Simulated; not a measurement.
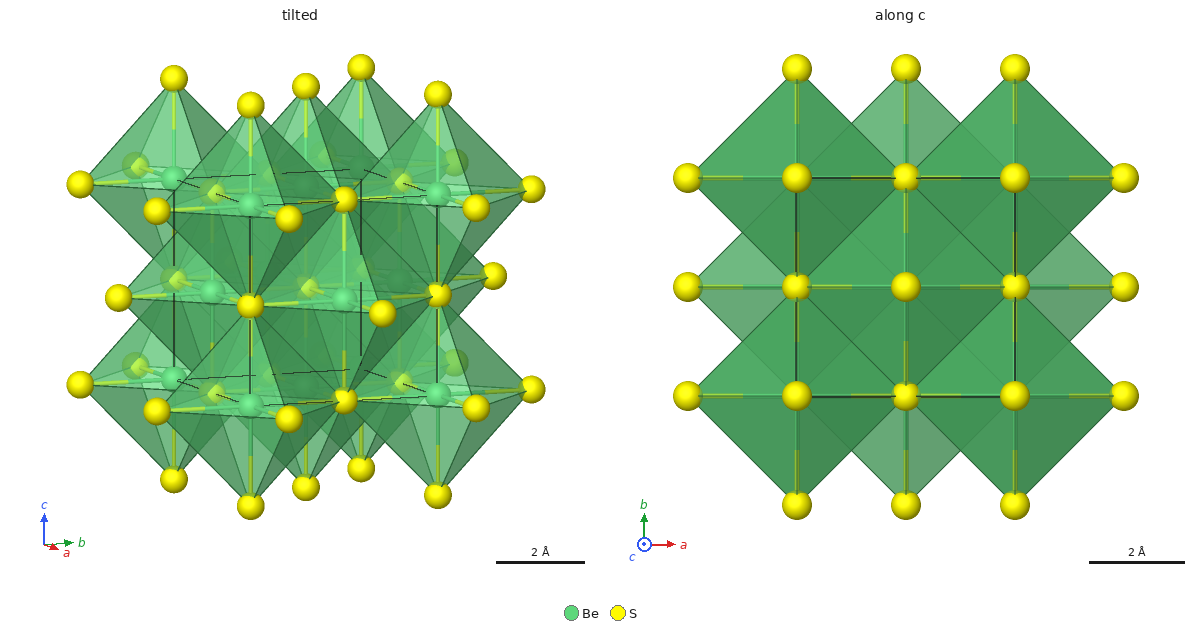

View slightly off an axis and along the c axis, drawn as a polyhedral model. One conventional unit cell is framed, with atoms on its boundary repeated. Some neighbours outside the box are added.

BeS, space group Fm-3m (No. 225), a = 4.63 Å, b = 4.63 Å, c = 4.63 Å, α = 90.00°, β = 90.00°, γ = 90.00°.

The calculation: unnamed code, G0W0 on PBE, plane waves, PAW, with a kinetic-energy cutoff of 420 eV, k-points about 0.39 Å⁻¹ apart, no spin polarisation.

> Is it conducting or gapped at this level?

A semiconductor with a GW gap of 1.71 eV on the k-mesh; by the Kohn–Sham levels that the GW step starts from, with a gap of 0.97 eV, indirect; the smallest direct gap is 4.14 eV.

It goes back to a structure type filled with these elements by a generator (whether the compound takes this form wasn't checked). Earlier steps of the study may have refined or changed the cell and positions. The program was used for an electronic-structure calculation on it.

Run time: the run behind this (2 atoms in its input) took 14 s on 2 threads of Intel Xeon 6975P-C (Granite Rapids). Launch command: `dft run input.yaml --threads 2 --pin off --max-ram 3686MiB --backend cpu --events-out ev --progress --plain --runs-dir out`. The host was shared, so the time is rough. The program was a development build.
